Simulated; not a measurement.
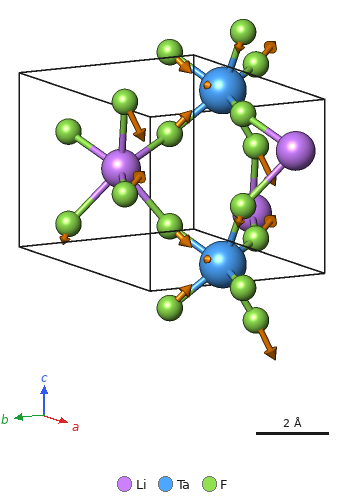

One vibrational mode of solid LiTaF$_{6}$ (a generated structure) at the zone centre. The orange arrows are the displacements of the atoms (eigenvector over the root of the mass), of arbitrary overall length and sign. Style: ball-and-stick. Shown: the cell of the calculation, from a free direction.

Method: DFT PBE, scalar-relativistic, plane waves, PAW. Settings: plane-wave cutoff 420 eV; k-point mesh 6 × 6 × 6; occupations fixed; no spin polarisation.

Frequencies are those without the non-analytic (LO–TO) term.

Describe the mode and give its frequency.

Answer. This is the E′ mode (doubly degenerate; one member of the set is drawn) at 17.1 THz, optical level 12 of 14, counted from below (1 lower level is imaginary, so the structure is unstable), infrared- and Raman-active by symmetry. Of the bonds it mainly stretches F–Ta, some lengthening while others shorten; the kinetic energy is shared as F 85 %, Ta 14 %, Li 1 %. Its infrared intensity is 14 (D/Å)²/amu for the set.

Cost: the PBE phonon run behind this took 23 min on one thread of Arm Neoverse V1, with a peak memory of 1.8 GiB. Command: `dft run input.yaml --threads 1 --pin off --max-ram 2560MiB --backend cpu --events-out ev --progress --plain --runs-dir out`. The host was shared, so the time is rough. The program was a development build.
